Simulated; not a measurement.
# Where V_Si puts its levels in the gap of SiC (F-43m)

Wanted: the transition levels of a vacancy in SiC (F-43m), from a cell of 54 host atoms with 1 Si taken out.

Method: place-levels on r2SCAN runs: charge-transition levels and formation energies with image-charge correction and potential alignment at the atomic sites; PAW set soft_1.

**1. Set-up**

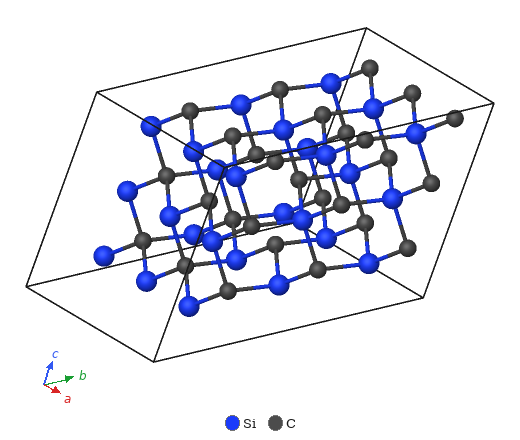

The cell as given, slightly off an axis (silicon blue, carbon dark grey).

The cell holds 53 atoms: 26 Si and 27 C. Its edges and angles: a = 8.964 Å, b = 8.964 Å, c = 8.964 Å, α = 60.0°, β = 60.0°, γ = 60.0°. It derives from SiC (space group F-43m). Nearest the centre at fractional (0.333, 0.667, 0.667): C34 at 1.83 Å, C30 at 1.83 Å, C18 at 1.83 Å, C35 at 1.83 Å, Si31 at 2.99 Å, Si25 at 2.99 Å, Si23 at 2.99 Å, Si5 at 2.99 Å.

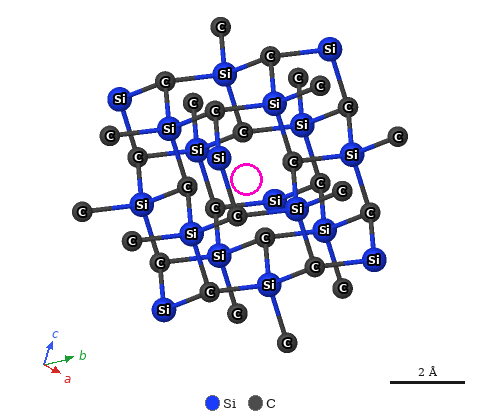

The atoms within 5 Å of the centre. A ring marks the centre wherever it is empty.

Known beforehand: the electronic dielectric constant, 7.06, and the static one, 10.43, computed on the host (DFPT, PBEsol, on the r2SCAN cell), and a cell off the functional's own equilibrium shifts the ionic part.

The relaxed host is scaled by −3.0 % along all axes; the dielectric constants are those of the unstrained host.

The cell's shortest repeat is 9.0 Å.

**2. What was run first**

A transition level is the Fermi level at which two charge states cost the same, so each charge needs its own total energy, at its own relaxed structure.

Random displacements of about 0.05 Å break the site symmetry at the start, so that the relaxation can reach a distorted minimum if there is one. Forces are taken on a 2×2×2 shifted mesh. The cell holds 2 electrons more than the neutral one, with a uniform background that keeps it neutral on the whole.

The sampling was tested on the host first: at the k-points planned (1x1x1 shifted 0.25 0.25 0.25) its energy lies 0.123 eV an atom from the dense-mesh value, so the final energies take a denser sampling.

One state's input; the others differ in charge, spin, start and seed, and in occupations where the table says so.

qm2.relax/input.yaml reads:

```yaml
crystal:
  lattice:
    - [0.0, 6.33884207, 6.33884207]
    - [6.33884207, 0.0, 6.33884207]
    - [6.33884207, 6.33884207, 0.0]
  atoms:
    - { symbol: Si, position: [0.0, 0.0, 0.0] }
    - { symbol: C, position: [0.08333333, 0.08333333, 0.08333333] }
[... 2 atom lines left out ...]
    - { symbol: Si, position: [0.0, 0.0, 0.66666667] }
[... 6 atom lines left out ...]
    - { symbol: C, position: [0.08333333, 0.41666667, 0.75] }
    - { symbol: Si, position: [0.0, 0.66666667, 0.0] }
[... 3 atom lines left out ...]
    - { symbol: Si, position: [0.0, 0.66666667, 0.66666667] }
    - { symbol: C, position: [0.08333333, 0.75, 0.75] }
[... 2 atom lines left out ...]
    - { symbol: Si, position: [0.33333333, 0.0, 0.33333333] }
[... 1 atom line left out ...]
    - { symbol: Si, position: [0.33333333, 0.0, 0.66666667] }
[... 1 atom line left out ...]
    - { symbol: Si, position: [0.33333333, 0.33333333, 0.0] }
    - { symbol: C, position: [0.41666667, 0.41666667, 0.08333333] }
[... 2 atom lines left out ...]
    - { symbol: Si, position: [0.33333333, 0.33333333, 0.66666667] }
    - { symbol: C, position: [0.41666667, 0.41666667, 0.75] }
    - { symbol: Si, position: [0.33333333, 0.66666667, 0.0] }
[... 1 atom line left out ...]
    - { symbol: Si, position: [0.33333333, 0.66666667, 0.33333333] }
    - { symbol: C, position: [0.41666667, 0.75, 0.41666667] }
    - { symbol: C, position: [0.41666667, 0.75, 0.75] }
[... 10 atom lines left out ...]
    - { symbol: Si, position: [0.66666667, 0.33333333, 0.66666667] }
    - { symbol: C, position: [0.75, 0.41666667, 0.75] }
[... 2 atom lines left out ...]
    - { symbol: Si, position: [0.66666667, 0.66666667, 0.33333333] }
    - { symbol: C, position: [0.75, 0.75, 0.41666667] }
    - { symbol: Si, position: [0.66666667, 0.66666667, 0.66666667] }
    - { symbol: C, position: [0.75, 0.75, 0.75] }
  host:
    repeats: [3, 3, 3]
    atoms:
      - { symbol: Si, position: [0.0, 0.0, 0.0] }
      - { symbol: C, position: [0.25, 0.25, 0.25] }
total_charge: -2
basis:
  ecutwfc: 500
  xc_grid: 2
hamiltonian:
  xc: r2scan
  pseudopotentials: { kind: paw, paw: { folder: soft_1 } }
kpoints:
  mp_grid: { grid: [2, 2, 2], shift: [0.5, 0.5, 0.5] }
scf:
  occupations: { method: fixed }
  max_iter: 80
output:
  forces: true
  charged_corrections:
    epsilon: 7.06
    static_epsilon: 10.43
    defect_position: [0.333333, 0.666667, 0.666667]
relax:
  f_tol: 0.02
  max_steps: 80
  random_displacement: { amplitude: 0.05, seed: 3562 }
checkpoint:
  write: "../qm2.relax.run"
  compress: false
  write_wavefunctions: true
  write_every: 100000
```

The run is started by

```sh
$ dft run input.yaml --threads 8 --pin off --max-ram 15073MiB --backend cpu --events-out ev --progress --plain --runs-dir out
```

The run of this state that the levels use, under r2SCAN:

qm2.point/input.yaml reads:

```yaml
crystal:
  checkpoint: "../qm2.relax.run"
  host: checkpoint
total_charge: -2
basis:
  ecutwfc: 500
  xc_grid: 2
hamiltonian:
  xc: r2scan
  pseudopotentials: { kind: paw, paw: { folder: soft_1 } }
kpoints:
  mp_grid: { grid: [2, 2, 2], shift: [0.5, 0.5, 0.5] }
scf:
  occupations: { method: fixed }
  max_iter: 80
output:
  forces: true
  eigenvalues: true
  charged_corrections:
    epsilon: 7.06
    static_epsilon: 10.43
    defect_position: [0.333333, 0.666667, 0.666667]
  eigenstates: { localisation: true }
  populations: true
checkpoint:
  read: "../qm2.relax.run"
  write: "../qm2.point.run"
  compress: false
  write_wavefunctions: false
  write_every: 100000
```

Relaxations under r2SCAN at a 2×2×2 shifted mesh; times on 8 threads of Arm Neoverse N1, shared host:

```csv
charge,moment (μB),occupations,outcome,steps,largest displacement against the far atoms (Å),time
−2,0,fixed,converged,6,0.07,3.7 min
−1,1,fixed,converged,5,0.12,4.4 min
0,0,fixed,converged,7,0.11,2.3 min
+1,1,fixed,converged,5,0.12,5.2 min
+2,0,fixed,converged,6,0.17,3.1 min
−1,3,fixed,converged,5,0.06,4.9 min
+1,3,fixed,converged,5,0.10,5.4 min
−2,2,fixed,converged,6,0.06,6.1 min
0,2,fixed,converged,6,0.10,5.3 min
+2,2,fixed,converged,6,0.13,6.5 min
```

Single points under r2SCAN at a 2×2×2 shifted mesh; times on 8 threads of Arm Neoverse N1, shared host:

```csv
charge,moment (μB),occupations,outcome,time
−2,0,fixed,converged,22 s
−1,1,fixed,converged,43 s
0,0,fixed,converged,21 s
+1,1,fixed,converged,47 s
+2,0,fixed,converged,18 s
−1,3,fixed,converged,47 s
+1,3,fixed,converged,47 s
−2,2,fixed,converged,51 s
0,2,fixed,converged,46 s
+2,2,fixed,converged,41 s
```

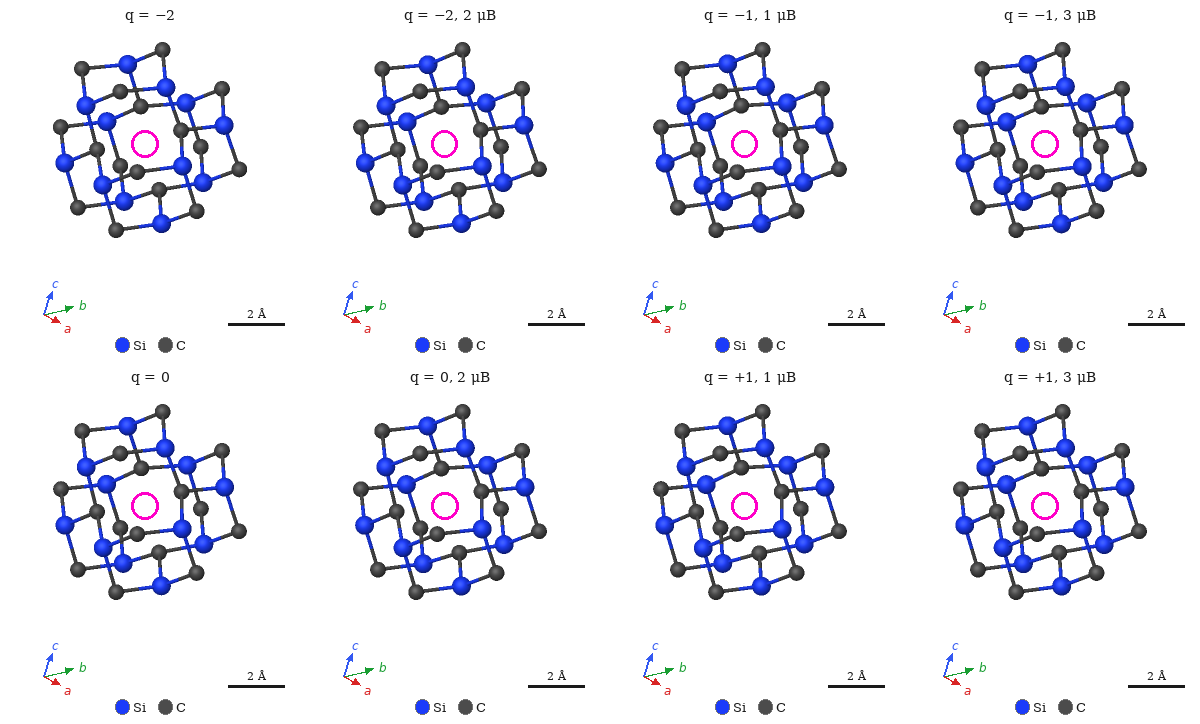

The structures near the centre after relaxation with r2SCAN, by charge. A ring marks the centre wherever it is empty.

Distances (Å) from the ideal centre to the nearest atoms after relaxation with r2SCAN:

```csv
charge,moment (μB),1.,2.,3.,4.,5.,6.
−2,0,C 1.88,C 1.88,C 1.89,C 1.90,Si 2.93,Si 2.93
−2,2,C 1.88,C 1.88,C 1.89,C 1.90,Si 2.94,Si 2.94
−1,1,C 1.88,C 1.88,C 1.88,C 1.95,Si 2.95,Si 2.95
−1,3,C 1.89,C 1.89,C 1.89,C 1.89,Si 2.96,Si 2.96
0,0,C 1.91,C 1.91,C 1.92,C 1.94,Si 2.96,Si 2.96
0,2,C 1.90,C 1.93,C 1.93,C 1.94,Si 2.97,Si 2.97
+1,1,C 1.94,C 1.94,C 1.95,C 1.95,Si 2.98,Si 2.98
+1,3,C 1.89,C 1.92,C 1.93,C 1.93,Si 2.96,Si 2.97
+2,0,C 1.98,C 2.00,C 2.00,C 2.01,Si 2.99,Si 2.99
+2,2,C 1.91,C 1.95,C 1.95,C 1.96,Si 2.97,Si 2.98
```

(Part 1 of 2 ends here.)

[Logs are printed without paths, hosts, clocks, repeated set-up lines and the standing remarks that a program may print on its own settings, such as how far it seeks lower states.]

[Hosts, paths, dates, database ids (printed as entryN), source tags and the programs' standing remarks are cut or masked in the printed files.]

[Where a table of states has a column of steps, it counts the stored structures, which are thinned; the runs took as many ionic steps or more.]

[A defect's name tells the site on which it was built; relaxed atoms can leave that site.]

[For some hosts the program warned that the k-mesh of the response run may be too coarse for force constants and the static dielectric constant; such warnings are not shown here.]
